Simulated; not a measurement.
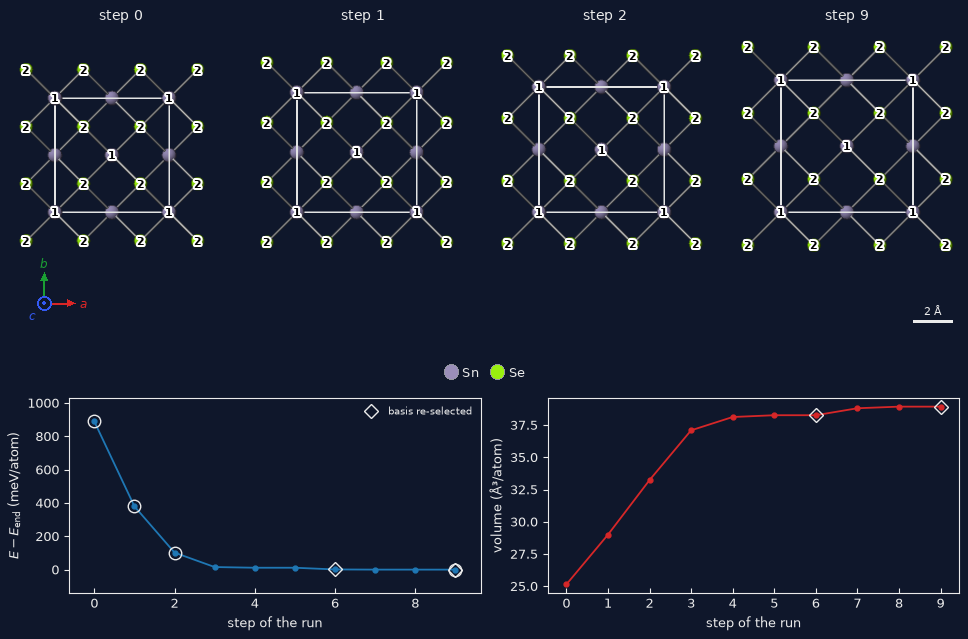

Frames of a relaxation of a crystal of SnSe (built on the zincblende type), marked on the history of the run. The picture is a ball-and-stick view of the conventional cell (4 times the calculation's cell), seen along the c axis. Lengths and directions refer to the drawn axes.

Level of theory: DFT, PBE, plane waves, PAW. Settings: plane-wave cutoff 420 eV; k-point mesh 8 × 8 × 8; occupations fermi dirac; smearing width 0.02 eV; no spin polarisation; cell and atoms relaxed; force threshold 0.005 eV/Å.

> Describe the path.

The energy falls by 889 meV per atom in 7 accepted moves (9 points after the start). All forces vanish by symmetry, so only the cell relaxes. The pressure goes from 28.58 to 0.01 GPa. At 2 points the geometry stayed and the basis and grid were re-selected for the new cell (energy shift of 10.2 meV per atom at most each time). The atoms keep their places relative to the cell (all moves are under 0.005 Å). The drawn cell changes as follows: a = b = c 5.859 → 6.778 Å (+15.7 %); the volume changes by +54.9 %. Near-neighbour distances that change, for instance: Sn1–Se2 2.537 → 2.935 Å. The space group stays F-43m (No. 216). The run took 16 s on 2 threads of Arm Neoverse V1, with other jobs on the host, peak memory 0.39 GiB. Energy changes below include the shifts from bases selected anew. From step 0 to 1: volume +15.3 %, energy −509 meV per atom. From step 1 to 2: volume +14.6 %, energy −278 meV per atom. From step 2 to 9: volume +17.1 %, energy −102 meV per atom.

| step | E − E(0), meV/atom | pressure, GPa | volume, Å³/atom | note |
| --- | --- | --- | --- | --- |
| 0 | 0.00 | 28.58 | 25.137 |  |
| 1 | -509.34 | 15.34 | 28.996 |  |
| 2 | -786.89 | 6.39 | 33.230 |  |
| 3 | -873.53 | 1.21 | 37.090 |  |
| 4 | -877.65 | 0.14 | 38.124 |  |
| 5 | -877.69 | 0.00 | 38.262 |  |
| 6 | -887.91 | 0.53 | 38.262 | same geometry, new basis |
| 7 | -888.91 | 0.10 | 38.803 |  |
| 8 | -888.94 | 0.01 | 38.928 |  |
| 9 | -889.00 | 0.01 | 38.928 | same geometry, new basis |
